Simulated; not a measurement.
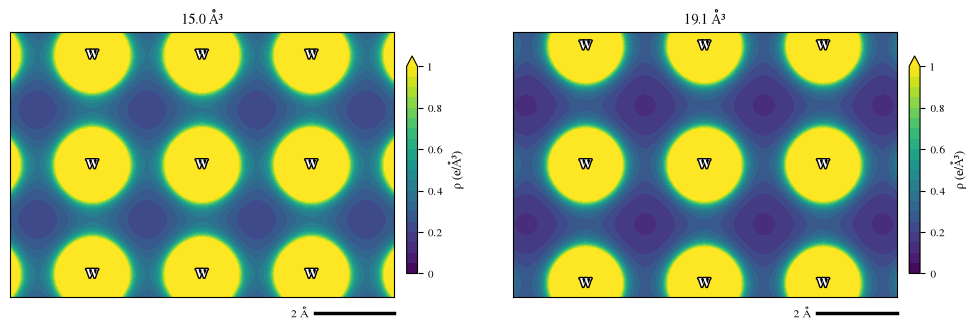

W. The valence electron density of cells scaled evenly to different volumes (given per atom above each panel), on the (110) plane of each (indices in the axes of the cell below), at one length scale and on one colour scale.

A generated structure, not necessarily the stable one.

Method: DFT, BLYP, plane waves (420 eV) with PAW, scalar-relativistic.

The density is the valence pseudo-density of a PAW calculation; it isn't the true density close to the nuclei.

The largest cell:

```cif
data_structure
_symmetry_space_group_name_H-M 'P 1'
_symmetry_Int_Tables_number 1
_cell_length_a 2.9987
_cell_length_b 2.9987
_cell_length_c 2.9987
_cell_angle_alpha 60.000
_cell_angle_beta 60.000
_cell_angle_gamma 60.000
_cell_volume 19.07
loop_
_atom_site_label
_atom_site_type_symbol
_atom_site_fract_x
_atom_site_fract_y
_atom_site_fract_z
_atom_site_occupancy
W1 W 0.00000 0.00000 0.00000 1
```

| volume (Å³/atom) | W–W contact in the plane (Å) | ρ at its midpoint (e/Å³) | pressure (GPa) | 
| --- | --- | --- | --- |
| 14.98 | 2.767 | 0.394 | 42.4 | 
| 18.39 | 2.963 | ? | ? | 
| 19.07 | 2.999 | 0.283 | −23.0 | 

**Estimate the missing row, and compare with the calculation.**

Over the known rows ln ρ falls by 1.43 per Å of W–W distance (the line through the two), which gives 0.298 e/Å³ at 2.963 Å; the calculation gives 0.298 e/Å³. For the pressure, a straight line in volume between the neighbouring rows gives −12.1 GPa; the calculation gives −17.0, lower because pressure rises ever faster on compression.

Time and hardware: 3 timed runs behind this (BLYP equation of state) needed 1.1 to 1.4 s of wall time each, on 2 threads of Arm Neoverse V1. The hosts were shared with other jobs. The program was a development build.
